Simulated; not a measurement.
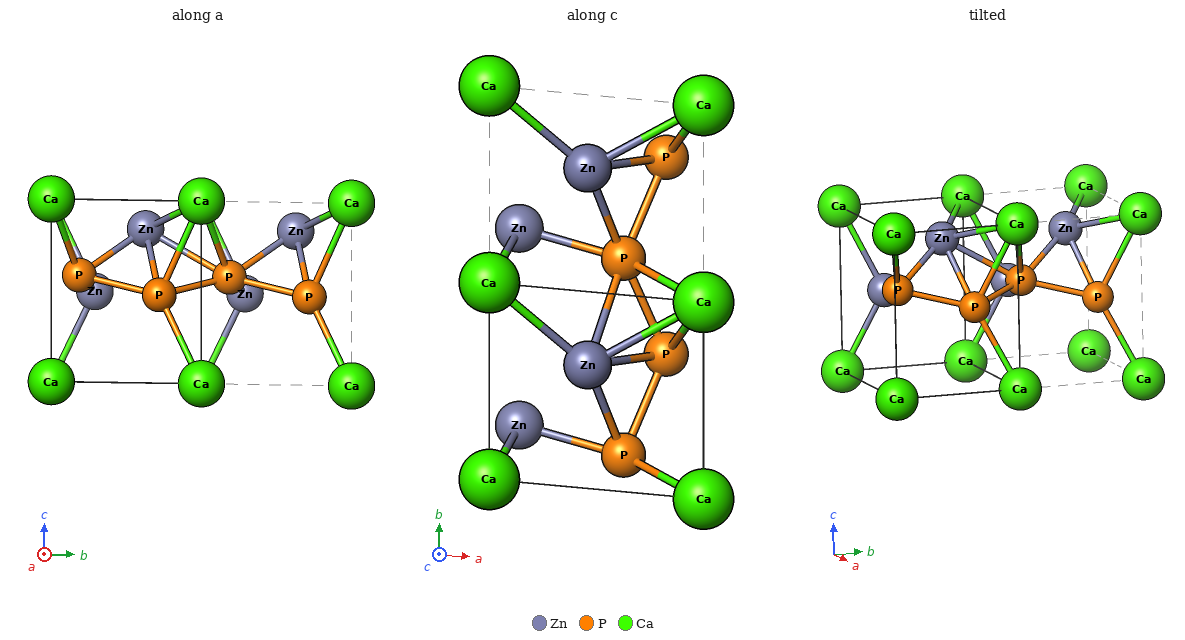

Ball-and-stick drawing of the structure, looking along the a axis, along the c axis and slightly off an axis. The drawing covers 1×2×1 cells, and the solid lines enclose one simulation cell. Cell: a = 4.719 Å, b = 4.312 Å, c = 5.232 Å, α = 90.55°, β = 93.11°, γ = 95.19°.

- The material is CaZn$_{2}$P$_{2}$.
- The atoms as placed leave only P1.
- The atoms show no order inside the cell.
- Counting shared atoms by their share gives 1 Ca, 2 Zn, 2 P, or 5 atoms.

Where the cell comes from: a made-up disordered cell. No relaxation was applied. It was run through an electronic-structure code as a DFT input.

Run time: the run behind this (5 atoms in its input) took 34 s on 2 threads (processor not recorded). The program was a development build.
